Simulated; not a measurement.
# Geometry relaxation, with input and output: I

The run: geometry relaxation of I (2 atoms in the cell). Method and program: DFT, PBE, PAW with the program's default frozen-core files, scalar-relativistic, no spin polarisation.

Its volume is 0.92 times that of the source entry. It belongs to a series of runs on one base structure; here: shape and atoms relaxed at 0.92 of the volume. Figures and captions count atoms from 1; the log counts them from 0 in places.

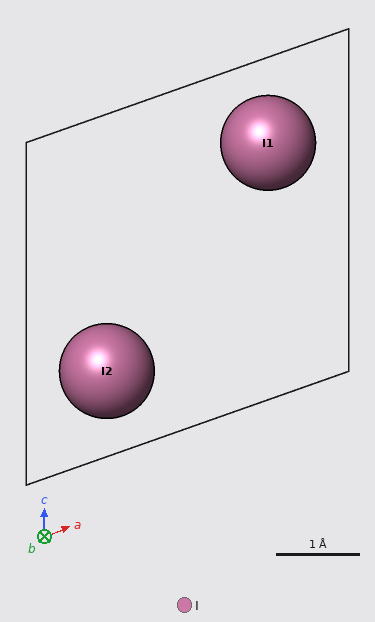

The starting structure (ball-and-stick view of the reduced cell, along the b axis; atoms are numbered from 1 in the order of the input). An atom can appear more than once, as a periodic image. Near neighbours in the periodic cell (some may lie outside the picture): I has 6 I at 3.37 Å.

**Key numbers**

| quantity | value |
| --- | --- |
| outcome | converged |
| space group (tolerance 0.01 Å) | Pm-3m (221) |
| electrons treated | 34 |
| free energy | −15025.1767 eV |
| Fermi energy | 6.761 eV |
| pressure | 2.29 GPa |
| final volume | 76.79 Å³ |
| largest force (length of the vector) at the end | under 0.001 eV/Å |
| final cell | a = 4.774 Å, b = 4.774 Å, c = 4.774 Å, α = 59.92°, β = 59.92°, γ = 59.92° |
| hardware | 1 thread of Intel Xeon (Granite Rapids), 32 GiB of memory available, shared host |
| wall time | 14 s |
| peak memory | 0.51 GiB |

**Notes**

The program warns: the structure was made exactly symmetric.

**Input file**
```yaml
crystal:
  lattice:
    - [2.3840193051, -1.3764141875, 3.9004706758]
    - [0.0, 2.7528283751, 3.9004706758]
    - [-2.3840193051, -1.3764141875, 3.9004706758]
  atoms:
    - { symbol: I, position: [0.2499996776, 0.2499996776, 0.2499996776] }
    - { symbol: I, position: [-0.2499996776, -0.2499996776, -0.2499996776] }
kpoints:
  mp_grid: { grid: [11, 11, 11] }
scf:
  occupations: { method: fermi_dirac, width: 0.1 }
hamiltonian:
  xc: pbe
  pseudopotentials: { kind: paw }
output:
  forces: true
  stress: true
  write_density: true
  write_potential: true
  elf: true
  volumetric_format: npy
relax:
  f_tol: 0.005
  max_steps: 30
  cell: { stress_tol: 0.04, fix: [volume] }
```

Command:
```bash
dft run input.yaml --threads 1 --pin off --max-ram 2048MiB --backend cpu --events-out ev --progress --plain --runs-dir out
```

**Log**
```
Warning: the atoms were moved onto the symmetric positions of the space group found under crystal.symmetry.tolerance 1.0e-5 (fractional; no operation is sought that the atoms, as they stand in a round, miss by more than twice it, and no atom is moved by as much as it), and the run uses the moved positions. Before a round's move an operation carried an atom to 7.55e-6 Å from where it should land, the largest such distance. Atom 0 (counting from 0) moved farthest, by 3.77e-6 Å; the longest move in fractions of the cell, of whichever atom, is 0.05 of the tolerance, in 1 round. To run the atoms as typed, lower crystal.symmetry.tolerance until the operations that they miss are no longer found, or set crystal.symmetry.detect: false (a key that needs symmetry detection or time reversal refuses this as the deck is read). The positions used, in the order of the run's atom list: position: [0.25, 0.25, 0.25]; position: [-0.25, -0.25, -0.25]; The lattice was moved too: crystal.lattice keeps the space group found at crystal.symmetry.tolerance 1.0e-5 only nearly: the operation that it misses by the most changes a squared length by the fraction 2.86e-11. The run uses the lattice that is a stretch of the typed one, with no rotation, onto the one that keeps every operation to a double's rounding (on a very oblique basis the stretch itself rounds by more); the deck's lattice vector that moved farthest moved by 3.18e-11 Å. To run the lattice as typed, set crystal.symmetry.detect: false, as for the atoms. crystal.lattice made exact, in Å and degrees: [[2.384019305083185, -1.3764141875263745, 3.9004706758058814], [0.0, 2.7528283751027494, 3.9004706757882373], [-2.384019305083185, -1.3764141875263745, 3.9004706758058814]]. Pasted over the deck's crystal.lattice, beside positions in fractional coordinates, it runs the same cell (given as lengths and angles, that cell in the form's own orientation, a rigid turn of the misfit's size from the one run here, for which a checkpoint.post_process_only pass over this run's state can be refused: where this run relaxes nothing, give such a pass this deck's own crystal.lattice, as typed; behind a relaxation, as crystal.lattice, the state's own cell, identity.cell in its checkpoint.json), and a matrix so pasted ends this notice, except on a very skew basis of the lattice, where the rounding of the pasted numbers themselves can read as a misfit: the cell is then moved again, and that move is told again. The lattice as run is in this notice's lattice.as_run_ang field (Run.prep()["deck_notices"] in Python, the deck_notice line of an events file, deck_notices of dft run --dry-run=json, or deck_notices in record.json in the deck's checkpoint.write directory).
Engine: dft, x86_64-unknown-linux-gnu
Pseudopotentials: kind: paw
Pseudopotential: I, paw, valence charge 17, recommended cutoff 420 eV (normal), I.paw
Functional definition: PBE
  parameter kappa = 0.804
  parameter beta = 0.06672455060314922
  exchange = pbe_x(kappa = kappa, mu = beta*pi^2/3)
  correlation = pbe_c(beta = beta)
Crystal: 2 atoms, lattice volume = 76.794 Å³
Basis set: ecut = 420 eV, 1459 PW (Γ), exchange–correlation on 64×64×64 points (8 copies of the dense FFT grid, shifted against one another)
Bands: 21, of which v1, the nominal top of the filled ones, is band 17 counted from 1 (16 counted from 0)
Symmetry: 24 space group operations
Space group: R-3m (ITA 166), of the structure as read, at distance tolerance 4.3e-5 Å
k-points: 146 of 1331
Non-local potential: I, projectors of the file, l = 0: 2, l = 1: 2, l = 2: 2, l = 3: 2
PAW form: soft (Blöchl's): semilocal exchange-correlation on the pseudo side does not see the compensation charge
PAW one-centre angular grid: I, 590 points (default); XC on 64 Gauss nodes
Initial density: superposition of atomic densities (neutral atoms: chi_scale 0, normalization atom), corrected by the library's trained network
Initial wavefunctions: pseudopotential atomic-orbital guess
Functional: x = pbe(κ = 0.804, μ = 0.2195149727645171), c = pbe(β = 0.06672455060314922)
SCF iter   1: F=—  HF=-15025.177267 eV  |F-HF|=—  |Δ(HF+E_count)|=         —  Δρ=6.76e-4  dr2=4.59e-4  ethr=1.77e-3  ⟨swp⟩=6.5  Hψ=15514  notcnv=0
preconditioner: auto → LDOS  [metal: Δε(μ)=0.024 eV  Ē_g=10.467 eV  σ=0.100 eV  W_gap=0.06  n_scr=14 (ndim 8)  ℏωp=15.9 eV  f_vac=0.084  D(μ)=2.36/eV (n_scr^D=14)  β→1.0]
SCF iter   2: F=—  HF=-15025.177041 eV  |F-HF|=—  |Δ(HF+E_count)|=   2.27e-4  Δρ=7.91e-4  dr2=3.93e-4  ethr=1.35e-6  ⟨swp⟩=2.7  Hψ=6971  notcnv=0
SCF iter   3: F=—  HF=-15025.176721 eV  |F-HF|=—  |Δ(HF+E_count)|=   3.19e-4  Δρ=2.03e-4  dr2=2.47e-5  ethr=1.16e-6  ⟨swp⟩=2.0  Hψ=5583  notcnv=0
SCF iter   4: F=—  HF=-15025.176702 eV  |F-HF|=—  |Δ(HF+E_count)|=   1.88e-5  Δρ=2.74e-5  dr2=4.45e-7  ethr=7.27e-8  ⟨swp⟩=2.0  Hψ=5607  notcnv=0
iter 5 did not close the SCF: its close was put off for the readings that it lacked (scf_convergence_deferred on its scf_iter line)
SCF iter   5: F=-15025.176702 eV  HF=-15025.176702 eV  |F-HF|=2.52e-8  |Δ(HF+E_count)|=   9.86e-8  Δρ=6.01e-6  dr2=2.35e-8  ethr=1.31e-9  ⟨swp⟩=2.0  Hψ=5620  notcnv=0
SCF iter   6: F=-15025.176702 eV  HF=-15025.176702 eV  |F-HF|=3.06e-10  |Δ(HF+E_count)|=   8.60e-9  Δρ=7.04e-7  dr2=3.19e-10  ethr=6.90e-11  ⟨swp⟩=6.4  Hψ=18858  notcnv=0
SCF 1 converged in 6 iterations: F = -15025.176702 eV  dr2 = 3.19e-10
  greatest PAW one-centre occupation: 0.999 electrons in one spin orbital (limit 2), on the I atom at site 1 (counted from 0), in its partial waves of l = 2
relax step   1: F+E_penalty+E_count = -15025.17670248 eV  Δ(F+E_penalty+E_count) = +0.000e0 eV  max|allowed force component| = 1.683e-29 eV/Å  Δτ_max = 0.0000 Å  P = +2.288 GPa  Ω = 76.794 Å³  fix = [volume]  reactions: volume +2.288 GPa  (6 SCF iters, dr2 threshold 1.00e-7 eV, accepted)
Initial density: handed on by an earlier stage of this run
Initial wavefunctions: pseudopotential atomic-orbital guess (no wavefunctions were taken with the density)
iter 1 solved again at ethr=4.18e-7 eV; its pass at ethr=3.10e-3 eV (dr2=1.42e-4 eV) is discarded
SCF iter   1: F=—  HF=-15025.176704 eV  |F-HF|=—  |Δ(HF+E_count)|=         —  Δρ=1.30e-6  dr2=2.26e-9  ethr=4.18e-7  ⟨swp⟩=3.0  Hψ=22720  notcnv=0
eigensolver tolerance schedule: the retry pair's looser diagonalisation over-reported the residual by 62931.77 of it (diagonalisation noise at an unbounded share of the residual, at the tolerance the schedule requests for it); recorded, not acted on — ethr = c·dr2/N_el stays at c = 1.0e-1
preconditioner: auto → LDOS  [metal: Δε(μ)=0.024 eV  Ē_g=10.469 eV  σ=0.100 eV  W_gap=0.06  n_scr=14 (ndim 8)  ℏωp=15.9 eV  f_vac=0.086  D(μ)=2.35/eV (n_scr^D=14)  β→1.0]
SCF iter   2: F=—  HF=-15025.176702 eV  |F-HF|=—  |Δ(HF+E_count)|=   1.73e-6  Δρ=1.12e-6  dr2=8.98e-10  ethr=6.64e-12  ⟨swp⟩=4.3  Hψ=8232  notcnv=0
SCF iter   3: F=—  HF=-15025.176702 eV  |F-HF|=—  |Δ(HF+E_count)|=  1.26e-10  Δρ=5.44e-7  dr2=2.31e-10  ethr=2.64e-12  ⟨swp⟩=1.5  Hψ=3511  notcnv=0
SCF iter   4: F=-15025.176702 eV  HF=-15025.176702 eV  |F-HF|=0.00e0  |Δ(HF+E_count)|=  6.73e-11  Δρ=5.97e-8  dr2=1.35e-12  ethr=1.00e-12  ⟨swp⟩=6.7  Hψ=17231  notcnv=0
SCF 2 converged in 4 iterations: F = -15025.176702 eV  dr2 = 1.35e-12
relax step   2: F+E_penalty+E_count = -15025.17670248 eV  Δ(F+E_penalty+E_count) = -2.037e-10 eV  max|allowed force component| = 0.000e0 eV/Å  Δτ_max = 0.0000 Å  P = +2.288 GPa  Ω = 76.794 Å³  fix = [volume]  reactions: volume +2.288 GPa  stress off target by 4.87e-4 GPa on what of the cell is left free  SCF on the basis re-selected at this cell (its energy is not comparable with the rows above)  (4 SCF iters)
```

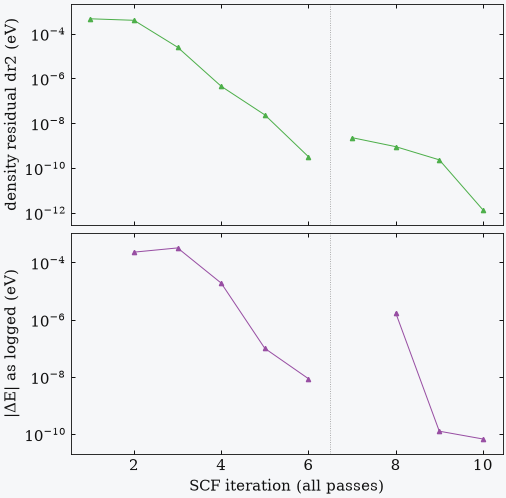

Convergence of the self-consistent field: density residual dr2 and size of the energy change against the SCF iteration. The dotted lines part the SCF passes of the relaxation: geometry steps, rejected trials and re-solves on a re-selected basis. The passes take 6 and 4 iterations.

```
basis re-selected at this cell: Δ(F+E_penalty+E_count) = -2.037e-10 eV, ΔP = +0.000 GPa vs the last step (what re-selecting the basis moved, of the pressure what is left beyond the Pulay correction that the steps carried, after the strain that the cell walked since its last selection, with what the two solves' SCF thresholds leave and, on support functions, any second-order correction that the steps lacked; it is no measure of the basis error at this ecutwfc). This SCF's stress stands 4.87e-4 GPa from its target on what of the cell is left free (relax.cell.stress_tol is 4.00e-2 GPa) and its largest allowed force component is 0.00e0 eV/Å (relax.f_tol is 5.00e-3 eV/Å): within both
SCF converged after 4 iterations
Free energy (F): -15025.176702 eV
Harris-Foulkes:  -15025.176702 eV  (|F-HF|=0.00e0)
Internal energy: -15025.100808 eV  (E = F + TS)
E sigma→0 (E₀):  -15025.138755 eV
Entropy (-TS):   -0.075895 eV (-37.947 meV/atom)
Fermi energy:    6.761008 eV
--- Per-component energies (eV) ---
  E_band       = -750.813745
  E_kinetic    = 377.513374
  E_local      = -3806.347206  (includes V_loc(G=0)·N_el)
  E_nonlocal   = -184.979441
  E_hartree    = 1972.314403
  E_xc         = -255.938460
  E_vxc        = -256.779244  (∫ρ·V_xc dr)
  E_paw        = -9627.763940  (= ΣΔE_a)
  E_vpaw       = -824.850100  (= ΣTr[D̂ρ^β])
  E_aug_tail   = -0.000022  (compensation charges beyond the density's cutoff)
  E_ewald      = -3499.899515
  E_smearing   = -0.075895  (= −TS)
  E_closure    = 0.000000  (closes the sum)
  Σ components = -15025.176702   (vs F -15025.176702, Δ=0.00e0)
--- Forces (eV/Å), atoms counted from 1 ---
  atom   1  I      0.00000000     0.00000000     0.00000000
  atom   2  I      0.00000000     0.00000000     0.00000000
  max |Σ_I F_I| component: 0.00e0 eV/Å
--- Stress (GPa, compression-positive) ---
        2.287747       0.000000      -0.000000
        0.000000       2.287747       0.000000
       -0.000000       0.000000       2.288478
  P = ⅓ Tr σ = 2.2880 GPa (22.880 kbar)
--- Band table (eV; the first three rows and the last of 146) ---
  k-point 0: bands = ["-38.4924", "-38.4924", "-38.4871", "-38.4866", "-38.4866", "-38.4806", "-38.4800", "-38.4800", "-38.4697", "-38.4697", "-7.1984", "-4.3127", "3.5563", "3.5684", "3.5684", "6.5817", "6.5817", "6.5880", "12.0492", "12.0673", "12.0673"]
  k-point 1: bands = ["-38.4919", "-38.4919", "-38.4870", "-38.4864", "-38.4864", "-38.4807", "-38.4802", "-38.4802", "-38.4702", "-38.4702", "-7.1503", "-4.3858", "3.5833", "3.5946", "3.5950", "6.4124", "6.4397", "6.4448", "12.0338", "12.1747", "12.1909"]
  k-point 2: bands = ["-38.4906", "-38.4906", "-38.4866", "-38.4861", "-38.4861", "-38.4811", "-38.4806", "-38.4805", "-38.4715", "-38.4715", "-7.0082", "-4.5942", "3.6666", "3.6724", "3.6773", "5.9963", "6.0761", "6.0795", "12.0607", "12.5406", "12.5578"]
  k-point 145: bands = ["-38.4842", "-38.4841", "-38.4838", "-38.4836", "-38.4830", "-38.4829", "-38.4828", "-38.4826", "-38.4795", "-38.4785", "-5.9598", "-5.8351", "3.4800", "4.0130", "4.0902", "4.9062", "4.9507", "5.5808", "13.6194", "13.6950", "14.9017"]
--- Relaxed structure (1 steps of the walk, 1 accepted, 1 SCFs on fresh bases) ---
  F+E_penalty+E_count = -15025.17670248 eV   max|allowed force component| = 0.000e0 eV/Å   (the final SCF, on the basis selected at the relaxed cell)
  cell:  # Å, volume = 76.7940 Å³
    - [2.384019305083185, -1.3764141875263745, 3.9004706758058814]
    - [0.0, 2.7528283751027494, 3.9004706757882373]
    - [-2.384019305083185, -1.3764141875263745, 3.9004706758058814]
  atoms:
    - { symbol: I, position: [0.24999999999999997, 0.24999999999999997, 0.24999999999999997] }
    - { symbol: I, position: [-0.24999999999999997, -0.24999999999999997, -0.24999999999999997] }
```

**File rho_z.tsv**
```
# z_ang	rho[e/angstrom^3]
# format = dft-planar-average/11
# lattice	2.384019305	-1.376414188	3.900470676
# lattice	0.000000000	2.752828375	3.900470676
# lattice	-2.384019305	-1.376414188	3.900470676
# sites	2
# site	53	0.000000000	0.000000000	2.925353007
# site	53	0.000000000	-0.000000000	-2.925353007
0.000000	1.905042e-1
0.149190	1.959438e-1
0.298379	2.143696e-1
0.447569	2.634095e-1
0.596759	3.668735e-1
0.745948	5.180620e-1
0.895138	6.762498e-1
1.044328	7.935568e-1
1.193517	8.364543e-1
1.342707	7.935568e-1
1.491897	6.762498e-1
1.641086	5.180620e-1
1.790276	3.668735e-1
1.939466	2.634095e-1
2.088655	2.143696e-1
2.237845	1.959438e-1
2.387035	1.905042e-1
2.536224	1.959438e-1
2.685414	2.143696e-1
2.834604	2.634095e-1
2.983793	3.668735e-1
3.132983	5.180620e-1
3.282172	6.762498e-1
3.431362	7.935568e-1
3.580552	8.364543e-1
3.729741	7.935568e-1
3.878931	6.762498e-1
4.028121	5.180620e-1
4.177310	3.668735e-1
4.326500	2.634095e-1
4.475690	2.143696e-1
4.624879	1.959438e-1
```

**Trajectory as extended XYZ (Å, eV, eV/Å), 2 frames, from step=1 to step=2**
```
2
Lattice="2.3840 -1.3764 3.9005 0.0000 2.7528 3.9005 -2.3840 -1.3764 3.9005" Properties=species:S:1:pos:R:3:forces:R:3 step=1 energy=-15025.17670 pressure_GPa=2.29
I     0.0000    0.0000    2.9254    0.0000   0.0000   0.0000
I     0.0000    0.0000   -2.9254    0.0000   0.0000   0.0000
2
Lattice="2.3840 -1.3764 3.9005 0.0000 2.7528 3.9005 -2.3840 -1.3764 3.9005" Properties=species:S:1:pos:R:3:forces:R:3 step=2 energy=-15025.17670 pressure_GPa=2.29
I     0.0000    0.0000    2.9254    0.0000   0.0000   0.0000
I     0.0000    0.0000   -2.9254    0.0000   0.0000   0.0000
```

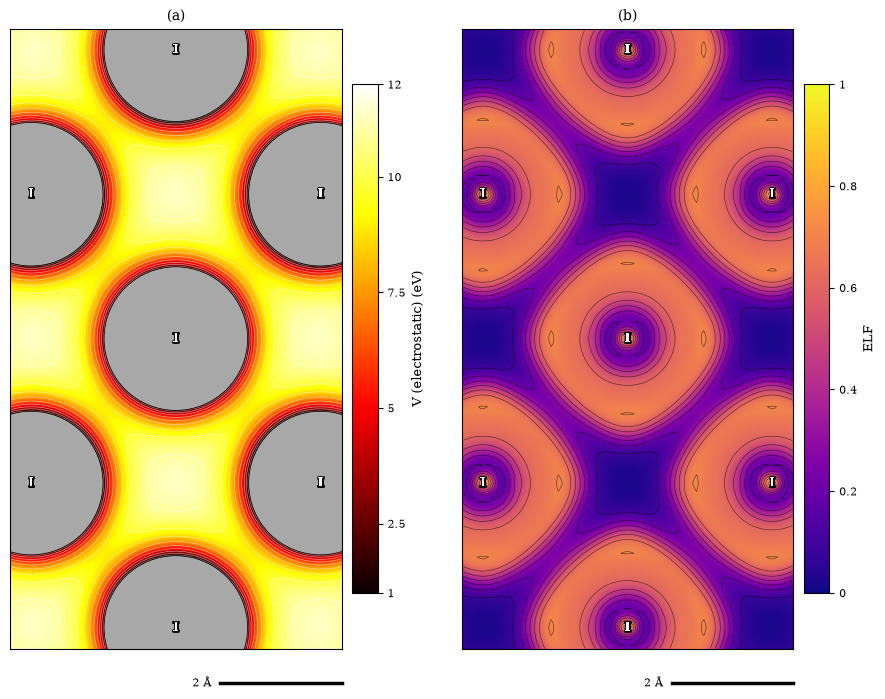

(a) electrostatic potential energy of an electron; (b) ELF on the (101) plane of the calculation cell. Grey discs, where drawn, cover atomic cores. Atoms in the plane: I. I–I (3.37 Å): the ELF peaks at about 0.65 between the atoms. Outside the cores the potential energy rises away from the atoms and is highest about 2.4 Å from the nearest atoms; outside the discs it spans about 10 eV, and its zero is arbitrary. In a PAW calculation such maps are meaningful between the atoms, not at the nuclei.
